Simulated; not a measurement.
**C on Ti(0001): change of the work function**

How does C on the top site change the work function of Ti(0001) as the layer fills?

Program: an electronic-structure code. Level of theory: plane-wave DFT, PBE, built-in PAW. Results are calculated unless marked as measured.

## (1) The starting structure

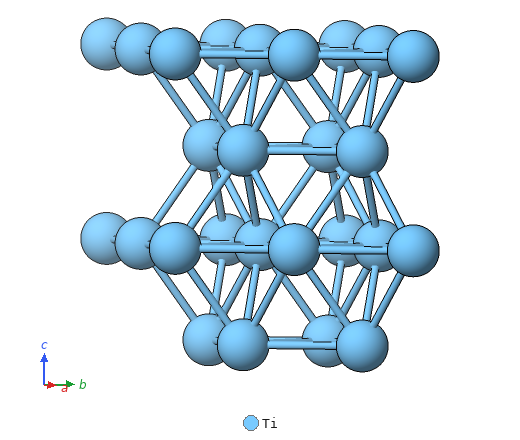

The cell as given, from the side, with the c axis up (titanium blue). 2×2×1 cells are drawn. Some periodic images of atoms are drawn too.

The cell holds 4 atoms: 4 Ti. Cell: a = 2.950 Å, b = 2.950 Å, c = 25.027 Å, α = 90.0°, β = 90.0°, γ = 60.0°. Vacuum lies along c.

## (2) The clean slab

The bare slab comes first, as the zero from which every change is counted. The two lowest layers are held at bulk places and the upper ones relax. The dipole correction removes the false field that a one-sided slab makes across the periodic vacuum, so each face gets a flat vacuum level of its own.

File input.yaml:

```yaml
crystal:
  lattice:
    - [2.95, 0.0, 0.0]
    - [1.475, 2.5547749412, 0.0]
    - [0.0, 0.0, 25.0269]
  atoms:
    - { symbol: Ti, position: [0.6666666667, 0.6666666667, 0.3596130564] }
    - { symbol: Ti, position: [0.0, 0.0, 0.4532043521] }
    - { symbol: Ti, position: [0.6666666667, 0.6666666667, 0.5467956479] }
    - { symbol: Ti, position: [0.0, 0.0, 0.6403869436] }
kpoints:
  mp_grid: { grid: [12, 12, 1] }
hamiltonian:
  xc: pbe
scf:
  occupations: { method: fermi_dirac, width: 0.1 }
  convergence: { dr2_threshold: 1.0e-08 }
efield:
  axis: 3
  dipole_correction: true
  ramp_position: 0.97
  ramp_width: 0.06
relax:
  f_tol: 0.02
  max_steps: 60
  constraints: [{ sites: [0, 1] }]
output:
  write_potential: true
  write_density: true
  volumetric_format: npy
```

Launch:

```
dft run input.yaml --threads 4 --pin off --max-ram 12288MiB --backend cpu --events-out ev --progress --plain --runs-dir out
```

Numbers of over 12 decimals in the logs are rounded to 6 here.

Log:

```text
Engine: dft, aarch64-unknown-linux-gnu
Pseudopotentials: kind: paw
Pseudopotential: Ti, paw, valence charge 12, recommended cutoff 420 eV (normal), Ti.paw
Functional definition: PBE
  parameter kappa = 0.804
  parameter beta = 0.066725
  exchange = pbe_x(kappa = kappa, mu = beta*pi^2/3)
  correlation = pbe_c(beta = beta)
Crystal: 4 atoms, lattice volume = 188.617 Å³
Basis set: ecut = 420 eV, 3611 PW (Γ), exchange–correlation on 40×40×360 points (8 copies of the dense FFT grid, shifted against one another)
Bands: 29, of which v1, the nominal top of the filled ones, is band 24 counted from 1 (23 counted from 0)
Symmetry: 6 space group operations
k-points: 19 of 144 (time reversal used)
Non-local potential: Ti, projectors of the file, l = 0: 3, l = 1: 2, l = 2: 3, l = 3: 1
PAW form: soft (Blöchl's): semilocal exchange-correlation on the pseudo side does not see the compensation charge
PAW one-centre angular grid: Ti, 590 points (default); XC on 64 Gauss nodes
Initial density: superposition of atomic densities (neutral atoms: chi_scale 0, normalization atom), corrected by the library's trained network
Initial wavefunctions: pseudopotential atomic-orbital guess
Functional: x = pbe(κ = 0.804, μ = 0.219515), c = pbe(β = 0.066725)
SCF iter   1: F=—  HF=-9996.827743 eV  |F-HF|=—  |Δ(HF+E_count)|=         —  Δρ=6.22e-3  dr2=3.89e-1  ethr=1.77e-3  p=0.000 e·Å  D=5.72e-14 V/Å  ΔV_dip=-0.00 eV  dr2_dipole=9.47e-6  V_vac-E_F(+/−)=4.09/4.09 eV  ⟨swp⟩=7.0  Hψ=5629  notcnv=0
efield: sawtooth ramp at fractional position 0.9700 (set: `efield.ramp_position`, or a place that a band, a saddle search or an elastic batch's reference lends), width 0.0600; the density the first Hamiltonian is built on has a dipole p = 0.000 e·Å; the dipole correction subtracts the counter field D = 5.72e-14 V/Å, which shifts the + side's vacuum level by -0.00 eV against the − side's; the planar-averaged density in the ramp window peaks in size at 3.0e-5 e/Å³
automatic band count: the SCF goes on with 34 bands, as 29 were too few: the levels above may hold too much charge
preconditioner: auto → LDOS  [metal: Δε(μ)=0.033 eV  Ē_g=2.762 eV  σ=0.100 eV  W_gap=0.08  n_scr=16 (ndim 8)  ℏωp=10.8 eV  f_vac=0.550  D(μ)=8.41/eV (n_scr^D=88)  β→1.0]
SCF iter   2: F=—  HF=-9996.820566 eV  |F-HF|=—  |Δ(HF+E_count)|=   7.18e-3  Δρ=2.07e-3  dr2=1.66e-2  ethr=8.11e-4  p=-0.000 e·Å  D=-3.83e-5 V/Å  ΔV_dip=0.00 eV  dr2_dipole=2.48e-6  V_vac-E_F(+/−)=4.36/4.36 eV  ⟨swp⟩=1.9  Hψ=850  notcnv=0
SCF iter   3: F=—  HF=-9996.820324 eV  |F-HF|=—  |Δ(HF+E_count)|=   2.43e-4  Δρ=7.15e-4  dr2=2.59e-3  ethr=3.45e-5  p=-0.000 e·Å  D=-4.47e-5 V/Å  ΔV_dip=0.00 eV  dr2_dipole=9.85e-8  V_vac-E_F(+/−)=4.36/4.36 eV  ⟨swp⟩=2.1  Hψ=828  notcnv=0
SCF iter   4: F=—  HF=-9996.820197 eV  |F-HF|=—  |Δ(HF+E_count)|=   1.27e-4  Δρ=1.83e-4  dr2=7.43e-5  ethr=5.40e-6  p=-0.000 e·Å  D=-7.22e-6 V/Å  ΔV_dip=0.00 eV  dr2_dipole=6.13e-7  V_vac-E_F(+/−)=4.39/4.39 eV  ⟨swp⟩=2.0  Hψ=788  notcnv=0
SCF iter   5: F=—  HF=-9996.820294 eV  |F-HF|=—  |Δ(HF+E_count)|=   9.74e-5  Δρ=1.05e-4  dr2=4.27e-5  ethr=1.55e-7  p=-0.000 e·Å  D=-6.02e-6 V/Å  ΔV_dip=0.00 eV  dr2_dipole=2.14e-9  V_vac-E_F(+/−)=4.40/4.40 eV  ⟨swp⟩=3.4  Hψ=1271  notcnv=0
SCF iter   6: F=—  HF=-9996.820299 eV  |F-HF|=—  |Δ(HF+E_count)|=   5.17e-6  Δρ=3.45e-5  dr2=6.91e-6  ethr=8.90e-8  p=0.000 e·Å  D=5.34e-6 V/Å  ΔV_dip=-0.00 eV  dr2_dipole=4.49e-12  V_vac-E_F(+/−)=4.41/4.41 eV  ⟨swp⟩=2.2  Hψ=859  notcnv=0
SCF iter   7: F=—  HF=-9996.820326 eV  |F-HF|=—  |Δ(HF+E_count)|=   2.63e-5  Δρ=9.73e-6  dr2=2.31e-7  ethr=1.44e-8  p=0.000 e·Å  D=4.34e-6 V/Å  ΔV_dip=-0.00 eV  dr2_dipole=2.61e-10  V_vac-E_F(+/−)=4.41/4.41 eV  ⟨swp⟩=1.5  Hψ=670  notcnv=0
SCF iter   8: F=—  HF=-9996.820326 eV  |F-HF|=—  |Δ(HF+E_count)|=   3.11e-7  Δρ=4.96e-6  dr2=7.05e-8  ethr=4.82e-10  p=0.000 e·Å  D=3.41e-6 V/Å  ΔV_dip=-0.00 eV  dr2_dipole=1.15e-11  V_vac-E_F(+/−)=4.41/4.41 eV  ⟨swp⟩=3.0  Hψ=1249  notcnv=0
SCF iter   9: F=-9996.820326 eV  HF=-9996.820326 eV  |F-HF|=4.66e-9  |Δ(HF+E_count)|=   1.10e-8  Δρ=1.31e-6  dr2=3.16e-9  ethr=2.08e-11  p=0.000 e·Å  D=1.86e-6 V/Å  ΔV_dip=-0.00 eV  dr2_dipole=2.64e-11  V_vac-E_F(+/−)=4.41/4.41 eV  ⟨swp⟩=7.9  Hψ=4145  notcnv=0
SCF 1 converged in 9 iterations: F = -9996.820326 eV  dr2 = 3.16e-9
  greatest PAW one-centre occupation: 0.999 electrons in one spin orbital (limit 2), on the Ti atom at site 2 (counted from 0), in its partial waves of l = 0
relax step   1: F+E_penalty+E_count = -9996.82032589 eV  Δ(F+E_penalty+E_count) = +0.000e0 eV  max|allowed force component| = 6.136e-1 eV/Å  Δτ_max = 0.0000 Å  (9 SCF iters, accepted)
Bands: 34, of which v1, the nominal top of the filled ones, is band 24 counted from 1 (23 counted from 0)
Initial density: handed on by an earlier stage of this run
Initial wavefunctions: those handed on with the density
SCF iter   1: F=—  HF=-9997.020719 eV  |F-HF|=—  |Δ(HF+E_count)|=         —  Δρ=1.54e-2  dr2=3.23e0  ethr=3.10e-3  p=0.000 e·Å  D=6.90e-7 V/Å  ΔV_dip=-0.00 eV  dr2_dipole=2.03e-1  V_vac-E_F(+/−)=4.45/4.45 eV  ⟨swp⟩=4.8  Hψ=1854  notcnv=0
efield: sawtooth ramp at fractional position 0.9700 (set: `efield.ramp_position`, or a place that a band, a saddle search or an elastic batch's reference lends), width 0.0600; the density the first Hamiltonian is built on has a dipole p = 0.000 e·Å; the dipole correction subtracts the counter field D = 6.90e-7 V/Å, which shifts the + side's vacuum level by -0.00 eV against the − side's; the planar-averaged density in the ramp window peaks in size at 8.7e-6 e/Å³
preconditioner: auto → LDOS  [metal: Δε(μ)=0.006 eV  Ē_g=2.864 eV  σ=0.100 eV  W_gap=0.02  n_scr=16 (ndim 8)  ℏωp=10.8 eV  f_vac=0.560  D(μ)=7.32/eV (n_scr^D=62)  β→1.0]
SCF iter   2: F=—  HF=-9996.896701 eV  |F-HF|=—  |Δ(HF+E_count)|=   1.24e-1  Δρ=7.26e-3  dr2=5.18e-1  ethr=3.10e-3  p=0.018 e·Å  D=1.74e-2 V/Å  ΔV_dip=-0.44 eV  dr2_dipole=8.81e-2  V_vac-E_F(+/−)=4.00/4.43 eV  ⟨swp⟩=2.1  Hψ=1128  notcnv=0
SCF iter   3: F=—  HF=-9996.864918 eV  |F-HF|=—  |Δ(HF+E_count)|=   3.18e-2  Δρ=2.42e-3  dr2=6.44e-2  ethr=1.08e-3  p=0.007 e·Å  D=6.93e-3 V/Å  ΔV_dip=-0.17 eV  dr2_dipole=1.04e-2  V_vac-E_F(+/−)=4.26/4.43 eV  ⟨swp⟩=2.1  Hψ=988  notcnv=0
SCF iter   4: F=—  HF=-9996.859779 eV  |F-HF|=—  |Δ(HF+E_count)|=   5.14e-3  Δρ=9.85e-4  dr2=8.07e-3  ethr=1.34e-4  p=0.007 e·Å  D=6.69e-3 V/Å  ΔV_dip=-0.17 eV  dr2_dipole=2.47e-3  V_vac-E_F(+/−)=4.26/4.43 eV  ⟨swp⟩=2.1  Hψ=974  notcnv=0
SCF iter   5: F=—  HF=-9996.859571 eV  |F-HF|=—  |Δ(HF+E_count)|=   2.08e-4  Δρ=1.72e-4  dr2=9.56e-5  ethr=1.68e-5  p=0.006 e·Å  D=5.68e-3 V/Å  ΔV_dip=-0.14 eV  dr2_dipole=1.68e-5  V_vac-E_F(+/−)=4.29/4.43 eV  ⟨swp⟩=1.9  Hψ=759  notcnv=0
SCF iter   6: F=—  HF=-9996.859598 eV  |F-HF|=—  |Δ(HF+E_count)|=   2.75e-5  Δρ=9.00e-5  dr2=6.59e-5  ethr=1.99e-7  p=0.005 e·Å  D=5.13e-3 V/Å  ΔV_dip=-0.13 eV  dr2_dipole=5.10e-6  V_vac-E_F(+/−)=4.30/4.43 eV  ⟨swp⟩=2.3  Hψ=888  notcnv=0
SCF iter   7: F=—  HF=-9996.859606 eV  |F-HF|=—  |Δ(HF+E_count)|=   8.13e-6  Δρ=5.04e-5  dr2=8.15e-6  ethr=1.37e-7  p=0.005 e·Å  D=4.68e-3 V/Å  ΔV_dip=-0.12 eV  dr2_dipole=1.85e-6  V_vac-E_F(+/−)=4.31/4.43 eV  ⟨swp⟩=1.7  Hψ=678  notcnv=0
SCF iter   8: F=—  HF=-9996.859637 eV  |F-HF|=—  |Δ(HF+E_count)|=   3.11e-5  Δρ=1.65e-5  dr2=1.25e-6  ethr=1.70e-8  p=0.005 e·Å  D=4.37e-3 V/Å  ΔV_dip=-0.11 eV  dr2_dipole=3.61e-8  V_vac-E_F(+/−)=4.32/4.43 eV  ⟨swp⟩=2.5  Hψ=1020  notcnv=0
SCF iter   9: F=—  HF=-9996.859637 eV  |F-HF|=—  |Δ(HF+E_count)|=   1.30e-7  Δρ=6.35e-6  dr2=1.45e-7  ethr=2.60e-9  p=0.004 e·Å  D=4.27e-3 V/Å  ΔV_dip=-0.11 eV  dr2_dipole=6.59e-9  V_vac-E_F(+/−)=4.32/4.43 eV  ⟨swp⟩=2.1  Hψ=814  notcnv=0
SCF iter  10: F=—  HF=-9996.859637 eV  |F-HF|=—  |Δ(HF+E_count)|=   2.23e-8  Δρ=1.77e-6  dr2=1.75e-8  ethr=3.01e-10  p=0.004 e·Å  D=4.25e-3 V/Å  ΔV_dip=-0.11 eV  dr2_dipole=1.63e-9  V_vac-E_F(+/−)=4.32/4.43 eV  ⟨swp⟩=2.6  Hψ=940  notcnv=0
SCF iter  11: F=-9996.859637 eV  HF=-9996.859637 eV  |F-HF|=8.57e-10  |Δ(HF+E_count)|=   7.38e-9  Δρ=6.03e-7  dr2=2.44e-9  ethr=2.08e-11  p=0.004 e·Å  D=4.24e-3 V/Å  ΔV_dip=-0.11 eV  dr2_dipole=4.98e-10  V_vac-E_F(+/−)=4.32/4.43 eV  ⟨swp⟩=9.3  Hψ=3722  notcnv=0
SCF 2 converged in 11 iterations: F = -9996.859637 eV  dr2 = 2.44e-9
  greatest PAW one-centre occupation: 0.999 electrons in one spin orbital (limit 2), on the Ti atom at site 1 (counted from 0), in its partial waves of l = 0
relax step   2: F+E_penalty+E_count = -9996.85963747 eV  Δ(F+E_penalty+E_count) = -3.931e-2 eV  max|allowed force component| = 4.318e-1 eV/Å  Δτ_max = 0.1956 Å  (11 SCF iters, accepted)
iter 1 solved again at ethr=1.59e-3 eV; its pass at ethr=3.10e-3 eV (dr2=7.66e-1 eV) is discarded
SCF iter   1: F=—  HF=-9996.908496 eV  |F-HF|=—  |Δ(HF+E_count)|=         —  Δρ=7.69e-3  dr2=8.62e-1  ethr=1.59e-3  p=0.004 e·Å  D=4.24e-3 V/Å  ΔV_dip=-0.11 eV  dr2_dipole=4.10e-2  V_vac-E_F(+/−)=4.31/4.42 eV  ⟨swp⟩=1.0  Hψ=2302  notcnv=0
efield: sawtooth ramp at fractional position 0.9700 (set: `efield.ramp_position`, or a place that a band, a saddle search or an elastic batch's reference lends), width 0.0600; the density the first Hamiltonian is built on has a dipole p = 0.004 e·Å; the dipole correction subtracts the counter field D = 4.24e-3 V/Å, which shifts the + side's vacuum level by -0.11 eV against the − side's; the planar-averaged density in the ramp window peaks in size at 7.3e-6 e/Å³
preconditioner: auto → LDOS  [metal: Δε(μ)=0.012 eV  Ē_g=2.791 eV  σ=0.100 eV  W_gap=0.03  n_scr=16 (ndim 8)  ℏωp=10.8 eV  f_vac=0.555  D(μ)=7.84/eV (n_scr^D=74)  β→1.0]
SCF iter   2: F=—  HF=-9996.881424 eV  |F-HF|=—  |Δ(HF+E_count)|=   2.71e-2  Δρ=3.90e-3  dr2=1.36e-1  ethr=1.59e-3  p=-0.001 e·Å  D=-1.03e-3 V/Å  ΔV_dip=0.03 eV  dr2_dipole=2.98e-5  V_vac-E_F(+/−)=4.46/4.44 eV  ⟨swp⟩=2.1  Hψ=803  notcnv=0
SCF iter   3: F=—  HF=-9996.876836 eV  |F-HF|=—  |Δ(HF+E_count)|=   4.59e-3  Δρ=1.02e-3  dr2=7.96e-3  ethr=2.84e-4  p=0.001 e·Å  D=1.33e-3 V/Å  ΔV_dip=-0.03 eV  dr2_dipole=4.47e-4  V_vac-E_F(+/−)=4.39/4.43 eV  ⟨swp⟩=2.0  Hψ=893  notcnv=0
SCF iter   4: F=—  HF=-9996.876294 eV  |F-HF|=—  |Δ(HF+E_count)|=   5.42e-4  Δρ=2.15e-4  dr2=1.88e-4  ethr=1.66e-5  p=0.001 e·Å  D=1.32e-3 V/Å  ΔV_dip=-0.03 eV  dr2_dipole=4.33e-5  V_vac-E_F(+/−)=4.39/4.43 eV  ⟨swp⟩=2.0  Hψ=779  notcnv=0
SCF iter   5: F=—  HF=-9996.876314 eV  |F-HF|=—  |Δ(HF+E_count)|=   2.03e-5  Δρ=8.59e-5  dr2=4.19e-5  ethr=3.92e-7  p=0.002 e·Å  D=1.54e-3 V/Å  ΔV_dip=-0.04 eV  dr2_dipole=6.00e-6  V_vac-E_F(+/−)=4.39/4.42 eV  ⟨swp⟩=2.3  Hψ=962  notcnv=0
SCF iter   6: F=—  HF=-9996.876353 eV  |F-HF|=—  |Δ(HF+E_count)|=   3.85e-5  Δρ=3.19e-5  dr2=6.27e-6  ethr=8.73e-8  p=0.002 e·Å  D=1.75e-3 V/Å  ΔV_dip=-0.04 eV  dr2_dipole=2.46e-7  V_vac-E_F(+/−)=4.38/4.42 eV  ⟨swp⟩=2.0  Hψ=789  notcnv=0
SCF iter   7: F=—  HF=-9996.876383 eV  |F-HF|=—  |Δ(HF+E_count)|=   3.04e-5  Δρ=1.32e-5  dr2=9.85e-7  ethr=1.31e-8  p=0.002 e·Å  D=1.88e-3 V/Å  ΔV_dip=-0.05 eV  dr2_dipole=1.33e-7  V_vac-E_F(+/−)=4.38/4.42 eV  ⟨swp⟩=2.1  Hψ=797  notcnv=0
SCF iter   8: F=—  HF=-9996.876384 eV  |F-HF|=—  |Δ(HF+E_count)|=   1.86e-7  Δρ=5.15e-6  dr2=2.26e-7  ethr=2.05e-9  p=0.002 e·Å  D=1.96e-3 V/Å  ΔV_dip=-0.05 eV  dr2_dipole=1.79e-8  V_vac-E_F(+/−)=4.37/4.42 eV  ⟨swp⟩=2.1  Hψ=829  notcnv=0
SCF iter   9: F=-9996.876384 eV  HF=-9996.876384 eV  |F-HF|=5.95e-9  |Δ(HF+E_count)|=   1.34e-8  Δρ=1.63e-6  dr2=7.68e-9  ethr=2.08e-11  p=0.002 e·Å  D=1.99e-3 V/Å  ΔV_dip=-0.05 eV  dr2_dipole=3.83e-10  V_vac-E_F(+/−)=4.37/4.42 eV  ⟨swp⟩=8.6  Hψ=4536  notcnv=0
SCF 3 converged in 9 iterations: F = -9996.876384 eV  dr2 = 7.68e-9
relax step   3: F+E_penalty+E_count = -9996.87638356 eV  Δ(F+E_penalty+E_count) = -1.675e-2 eV  max|allowed force component| = 1.190e-2 eV/Å  Δτ_max = 0.0899 Å  (9 SCF iters, accepted)
NSCF: frozen V_eff on 19 k-points
the band table was solved once a step of the walk had ended and its energy, with any forces and stress, was formed, with the checks that follow a solve (2893 applications of the Hamiltonian). They found nothing against the state; the energy, forces and stress were not computed again (output.eigenvalues in the input reference)
WARN: The input density's exchange-correlation potential varies sharply where the density is thin. Do not read a vacuum level from v_tot or v_xc, or from such a field of the output density. On a cell that repeats whose density bears no net charge and no dipole along the vacuum's axis use v_es (v_loc + v_h of the components); under efield.dipole_correction with no amplitude use v_es + v_field, which holds any external [...]
SCF converged after 9 iterations
Free energy (F): -9996.876384 eV
Harris-Foulkes:  -9996.876384 eV  (|F-HF|=5.95e-9)
Internal energy: -9996.623465 eV  (E = F + TS)
E sigma→0 (E₀):  -9996.749924 eV
Entropy (-TS):   -0.252919 eV (-63.230 meV/atom)
Fermi energy:    2.290332 eV
Dipole field:    D = 0.002018 V/Å  (p = 0.002104 e·Å, saw-weighted, corrected)
Work function:   Φ+ = 4.3729 eV   Φ− = 4.4234 eV
Levels:          The Fermi level and band energies are counted from a zero that moves with the ramp; work functions are not
--- Per-component energies (eV) ---
  E_band       = -1160.708086
  E_kinetic    = 1085.706683
  E_local      = -50168.131695  (includes V_loc(G=0)·N_el)
  E_nonlocal   = 34.277157
  E_hartree    = 24527.751569
  E_xc         = -386.964372
  E_vxc        = -483.802244  (∫ρ·V_xc dr)
  E_paw        = -4190.770097  (= ΣΔE_a)
  E_vpaw       = -684.249600  (= ΣTr[D̂ρ^β])
  E_aug_tail   = 0.000492  (compensation charges beyond the density's cutoff)
  E_efield     = 0.000002  (sawtooth field / dipole correction)
  E_vefield    = 0.000915  (∫n·V_field dr)
  E_ewald      = 19101.506797
  E_smearing   = -0.252919  (= −TS)
  E_closure    = -0.000000  (closes the sum)
  Σ components = -9996.876384   (vs F -9996.876384, Δ=0.00e0)
--- Forces (eV/Å), atoms counted from 1 ---
  atom   1  Ti     0.00000000     0.00000000     0.60717096
  atom   2  Ti     0.00000000    -0.00000000    -0.58698495
  atom   3  Ti     0.00000000     0.00000000    -0.00824482
  atom   4  Ti    -0.00000000    -0.00000000    -0.01190260
  max |Σ_I F_I| component: 3.86e-5 eV/Å
--- Band table (eV; the first three rows and the last of 19) ---
  k-point 0: bands = [... 20 lower, 2.0512, 2.2819, 2.7160, 2.7943, 2.9364, 2.9364, 3.0094, 3.0094, ... 6 higher]
  k-point 1: bands = [... 20 lower, 1.9894, 2.2496, 2.5399, 2.6448, 2.8456, 2.9373, 3.0405, 3.0898, ... 6 higher]
  k-point 2: bands = [... 20 lower, 1.7486, 2.0197, 2.1514, 2.4575, 2.5617, 2.7274, 3.0024, 3.2370, ... 6 higher]
  k-point 18: bands = [... 20 lower, 1.1279, 1.5089, 1.5929, 2.2386, 2.2466, 2.3803, 2.4174, 2.5706, ... 6 higher]
--- Relaxed structure (3 steps of the walk, 3 accepted, 0 SCFs on fresh bases) ---
  F+E_penalty+E_count = -9996.87638356 eV   max|allowed force component| = 1.190e-2 eV/Å
  atoms:
    - { symbol: Ti, position: [0.666667, 0.666667, 0.3596130564] }
    - { symbol: Ti, position: [0.0, 0.0, 0.4532043521] }
    - { symbol: Ti, position: [0.666667, 0.666667, 0.549513] }
    - { symbol: Ti, position: [0, 0, 0.636167] }
```

The job ended after 11 s (4 threads of Arm Neoverse V1, shared host; peak memory 0.51 GiB; 41 s of CPU time).

Relaxation path:

```csv
step,energy less that of the first step (eV),largest force component (eV/Å)
1,0.0000,0.6136
2,-0.0393,0.4318
3,-0.0561,0.0119
```

Forces are held to the 6 operations that the run works with; a distortion that breaks them can't arise in this run.

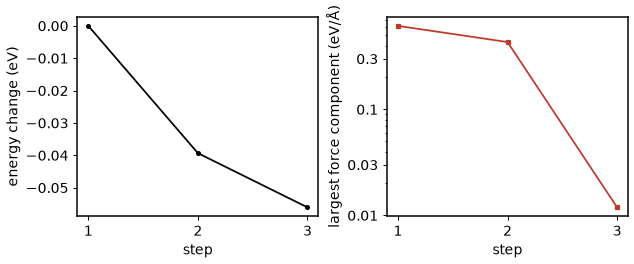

Energy and largest force along the relaxation.

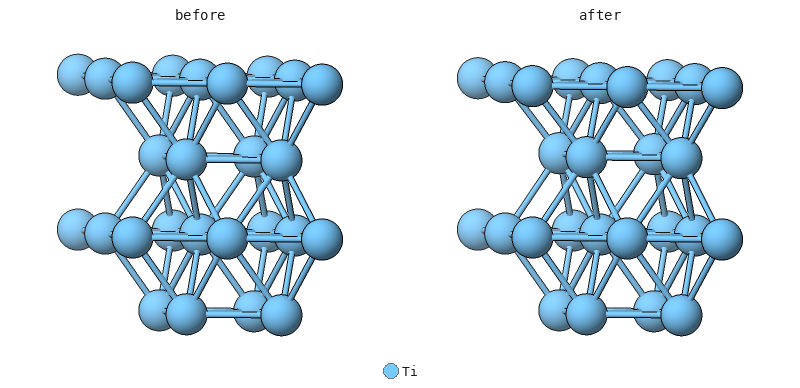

Before and after, at one scale.

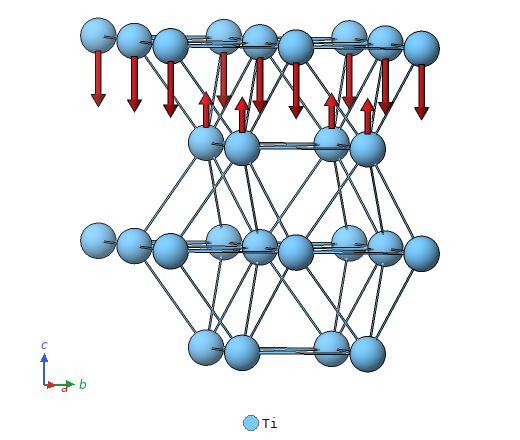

Displacements in the relaxation, exaggerated; the longest in the cell stands for 0.11 Å. 2×2×1 cells are drawn. Some periodic images of atoms are drawn too.

The atoms that moved most (Å):

```
atom     dx     dy      dz  length
 Ti4  0.000  0.000  -0.106   0.106
 Ti3  0.000  0.000   0.068   0.068
```

The relaxed structure:

```xyz
4
Lattice="2.9500 0.0000 0.0000 1.4750 2.5548 0.0000 0.0000 0.0000 25.0269" Properties=species:S:1:pos:R:3
Ti    2.9500    1.7032    9.0000
Ti    0.0000    0.0000   11.3423
Ti    2.9500    1.7032   13.7526
Ti    0.0000    0.0000   15.9213
```

This step gave:

```yaml
energy_at_zero_smearing: -9996.7499 eV
work_function_upper_face: 4.373 eV
work_function_lower_face: 4.423 eV
dipole_along_the_normal: 0.002104 e·Å
step_between_the_vacuum_levels: -0.05051 eV
```

Running mean over 2.342 Å of the planar mean; the ramp of the sawtooth is left out. Table of electron's electrostatic potential energy less the Fermi level by z:

```csv
z (Å),electron's electrostatic potential energy less the Fermi level (eV)
4,4.42
5,4.40
6,4.24
7,2.89
8,-3.13
9,-6.74
10,-6.59
11,-6.58
12,-6.38
13,-6.32
14,-6.94
15,-7.68
16,-6.81
17,-2.61
18,3.07
19,4.22
20,4.36
21,4.37
```

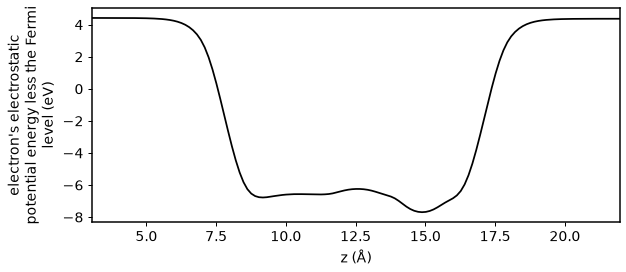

Electron's electrostatic potential energy less the Fermi level against z.

The relaxation took 3 steps and lowered the energy by 0.056 eV; the largest force on the free atoms ends at 0.012 eV/Å.

The work function of the upper face is 4.37 eV.

[end of part 1 of 5]

[Logs are printed without paths, hosts, clocks, repeated set-up lines and the standing remarks that a program may print on its own settings, such as how far it seeks lower states.]

[Hosts, paths, dates, database ids (printed as entryN), source tags and the programs' standing remarks are cut or masked in the printed files.]

[Maps of the electrostatic potential energy from the program leave out the sawtooth potential of an applied field or a dipole correction, so their vacuum need not be flat; planar profiles and work functions include it.]
